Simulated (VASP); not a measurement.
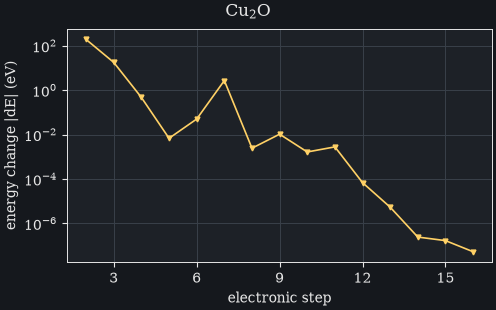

Plot: Electronic steps of a calculation: energy change |dE|. The run: Cu$_{2}$O (I4/mmm, 3 atoms in the cell), by DFT, PBE, plane waves, PAW in VASP 6.6.1; cutoff 520 eV, 8×8×8 k-mesh, Fermi–Dirac smearing of 0.02 eV.

The run converged; it took 16 steps. The energy change falls unevenly and jumps up by a factor of two or more 3 times on the way down, most sharply at step 7 (by a factor of about 50). The jump at step 6 comes where the charge density, held fixed for the first 5 steps, starts to be updated. The energy change starts near 200 and ends near 5 × 10⁻⁸ eV.

Cost: the PBE single point behind this (3 atoms in its input) took 51 s (wall time) on one MPI rank of Intel Xeon Platinum 8488C. Command: `mpirun -np 1 vasp_std`. The host was shared with other jobs.
